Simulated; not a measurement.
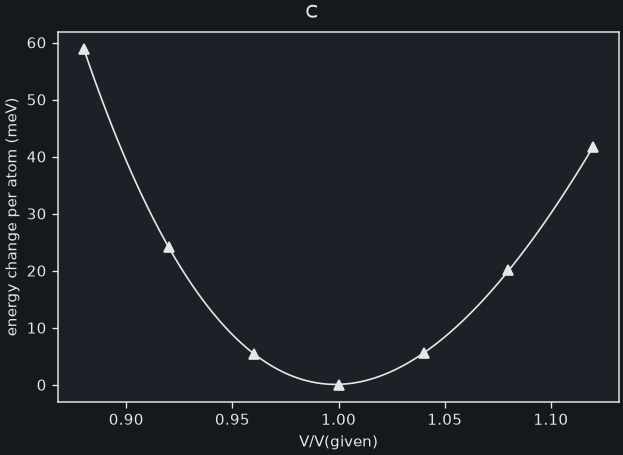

The figure shows the energy change per atom against V/V(given) for C, space group Fm-3m (No. 225).

The given structure:
```yaml
crystal:
  lattice:
    - [0.00000, 1.54954, 1.54954]
    - [1.54954, 0.00000, 1.54954]
    - [1.54954, 1.54954, 0.00000]
  atoms:
    - { symbol: C, position: [0.00000, 0.00000, 0.00000] }
```

Calculation: plane-wave DFT, scalar-relativistic PAW made under PBE with cores redone for the functional, no dispersion; the given relaxed cell is scaled uniformly, energy at zero smearing counts from the unscaled cell, pressure at the given Fermi-Dirac smearing is positive in compression. Level: revPBE, no spin polarisation.

- wave cutoff: 420 eV
- smearing width: 0.1 eV
- k mesh: 20×20×20

V(given) is 7.44 Å³/atom.

From this curve and the settings, what does the calculation give for the pressure at the same points?

The pressure falls from 23.39 GPa at V/V(given) 0.88 to −13.21 GPa at 1.12, and changes sign near 1.00.

```tsv
V/V(given)	pressure (GPa)
0.88	23.39
0.92	14.09
0.96	6.32
1.00	-0.13
1.04	-5.44
1.08	-9.74
1.12	-13.21
```

Timing: 7 timed runs behind this (revPBE equation of state) took 0.47 to 0.65 s of wall time each (median 0.54 s), on 2 threads of Arm Neoverse V2. The hosts were shared, and the program was a development build.
